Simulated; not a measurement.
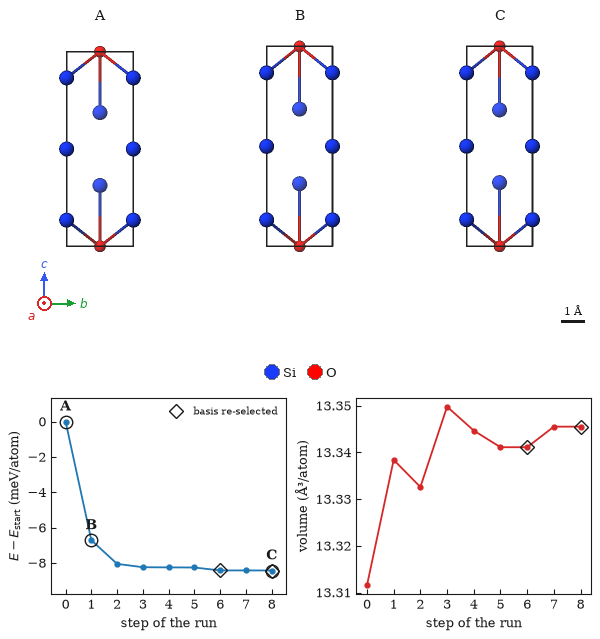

Frames of a relaxation of crystalline Si5O (a generated structure, set up in P4/mmm), marked on the history of the run. A ball-and-stick model of the cell of the calculation, seen along the a axis.

These are results of DFT PBE, scalar-relativistic, plane waves, PAW, not measurements. Settings: plane-wave cutoff 420 eV; k-point mesh 12 × 12 × 4; occupations gaussian; smearing width 0.1 eV; no spin polarisation; cell and atoms relaxed; force threshold 0.01 eV/Å; at most 80 steps.

Q: What happens along the run?

A: The largest moves relative to the cell, 0.052 Å, are those of Si atoms. O stays in place. The drawn cell changes as follows: a = b 3.013 → 2.976 Å (−1.3 %), c 8.796 → 9.044 Å (+2.8 %); the volume changes by +0.3 %. Near-neighbour distances that change, for instance: O–Si 2.751 → 2.880 Å, Si–Si 2.369 → 2.409 Å, O–Si 2.438 → 2.425 Å. The space group stays P4/mmm (No. 123). The energy falls by 8.4 meV per atom in 6 accepted moves (8 points after the start). Largest force component: 0.2 eV/Å at the start, 0.0012 eV/Å at the end. Pressure: 0.60 GPa at the start and 0.00 GPa at the end. The SCF was repeated twice at an unchanged geometry on a basis and grid sized afresh for the cell, which shifted the energy by 0.2 meV per atom at most. The run took 2.4 min on 1 thread of Intel(R) Xeon(R) Processor @ 2.50GHz (Skylake/Cascade Lake), with other jobs on the host, peak memory 0.44 GiB. Energy changes below include the shifts from bases selected anew. From step 0 to 1: Si atoms move most (0.02 Å), volume +0.2 %, energy −6.7 meV per atom. From step 1 to 8: Si atoms move most (0.05 Å), energy −1.7 meV per atom.

| step | E − E(0), meV/atom | largest force component, eV/Å | pressure, GPa | volume, Å³/atom | note |
| --- | --- | --- | --- | --- | --- |
| 0 | 0.00 | 0.2016 | 0.60 | 13.312 |  |
| 1 | -6.72 | 0.1911 | 0.25 | 13.338 |  |
| 2 | -8.05 | 0.0659 | 0.13 | 13.333 |  |
| 3 | -8.24 | 0.0053 | -0.06 | 13.350 |  |
| 4 | -8.25 | 0.0061 | -0.01 | 13.345 |  |
| 5 | -8.26 | 0.0017 | 0.01 | 13.341 |  |
| 6 | -8.42 | 0.0022 | 0.03 | 13.341 | same geometry, new basis |
| 7 | -8.42 | 0.0012 | 0.00 | 13.346 |  |
| 8 | -8.43 | 0.0012 | 0.00 | 13.346 | same geometry, new basis |
